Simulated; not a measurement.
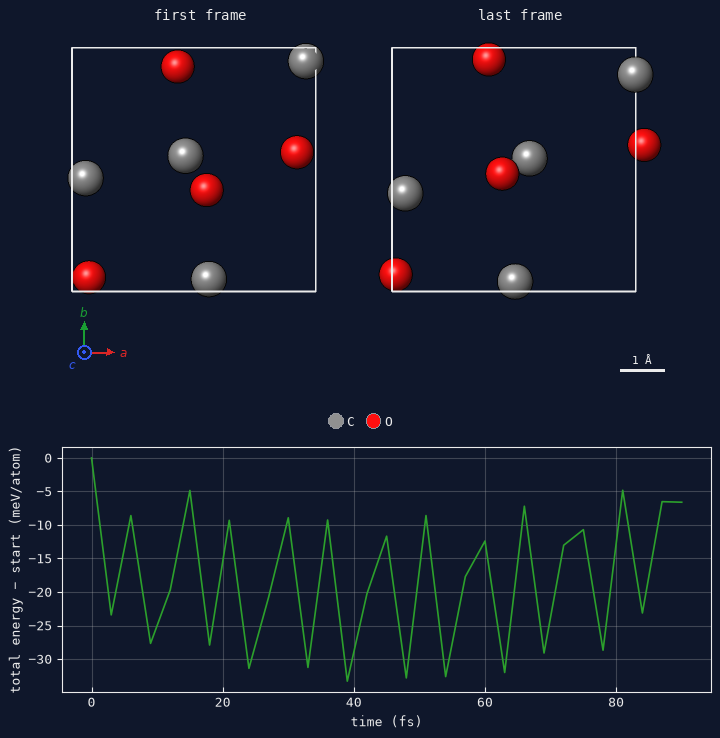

Molecular dynamics of an 8-atom cell of CO, 90 fs long. The picture is a ball-and-stick view of the simulation cell, seen along the c axis.

Method: DFT, PAW plane waves, PBE. Run with plane-wave cutoff 420 eV; k-point mesh 3 × 3 × 3; cold smearing 0.15 eV; constant energy (NVE); velocities drawn for 300 K; time step 3 fs.

Question: Is this trajectory numerically sound?

Answer: The total energy moves between −33 and 0 meV per atom from its start, in jumps that begin near 0 fs. That is too much for reliable dynamics. The time step of 3 fs is long for the fastest vibrations here (lightest element carbon). Over the second half the temperature averages 489 K (spread ±158 K). It is well above the start because potential energy is released as heat. The potential energy in the second half lies on average 38.7 meV per atom below the first frame.

The run took roughly 4 core-minutes on a shared host.
